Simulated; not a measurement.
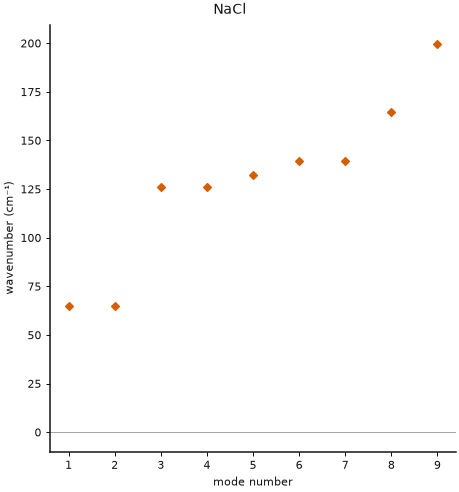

Plotted: zone-centre optical phonon frequencies (the three acoustic modes are left out) for NaCl, space group I4_1md (No. 109) (cell built by us, not taken from a database).

Starting cell:
```cif
data_structure
_symmetry_space_group_name_H-M 'P 1'
_symmetry_Int_Tables_number 1
_cell_length_a 7.3110
_cell_length_b 7.3110
_cell_length_c 7.3110
_cell_angle_alpha 150.672
_cell_angle_beta 150.672
_cell_angle_gamma 41.956
_cell_volume 93.53
loop_
_atom_site_label
_atom_site_type_symbol
_atom_site_fract_x
_atom_site_fract_y
_atom_site_fract_z
_atom_site_occupancy
Na1 Na 0.29329 0.29329 0.00000 1
Na2 Na 0.04329 0.54329 0.50000 1
Cl1 Cl 0.45671 0.95671 0.50000 1
Cl2 Cl 0.70671 0.70671 0.00000 1
```

Computed with an electronic-structure code: harmonic phonon frequencies at the zone centre with atoms at rest in the given cell, without the long-range term of polar modes, the three translations left out, imaginary frequencies are negative; plane waves with PAW datasets, Γ-centred k mesh. Level: PBE, no spin polarisation.

- wave cutoff: 420 eV
- k mesh: 8×8×8
- occupations: fixed
- pressure: 0 GPa
- phonon method: linear response

> Is the structure dynamically stable by these modes?

No frequency is imaginary, so the structure is stable to these displacements (zone-boundary modes weren't tested here).

> Where does the highest mode lie?

The highest mode lies at 199.6 cm⁻¹ (without the field of polar modes).

The computed values:

```json
{"frequency (cm⁻¹)": "64.9"}
{"frequency (cm⁻¹)": "64.9"}
{"frequency (cm⁻¹)": "126.2"}
{"frequency (cm⁻¹)": "126.2"}
{"frequency (cm⁻¹)": "132.2"}
{"frequency (cm⁻¹)": "139.5"}
{"frequency (cm⁻¹)": "139.5"}
{"frequency (cm⁻¹)": "164.7"}
{"frequency (cm⁻¹)": "199.6"}
```

The PBE phonon run behind this took 26 min of wall time on one thread of Arm Neoverse V1, with a peak memory of 2 GiB. Launch command: `dft run input.yaml --threads 1 --pin off --max-ram 2560MiB --backend cpu --events-out ev --progress --plain --runs-dir out`. The host was shared, so the time is rough. The program was a development build.
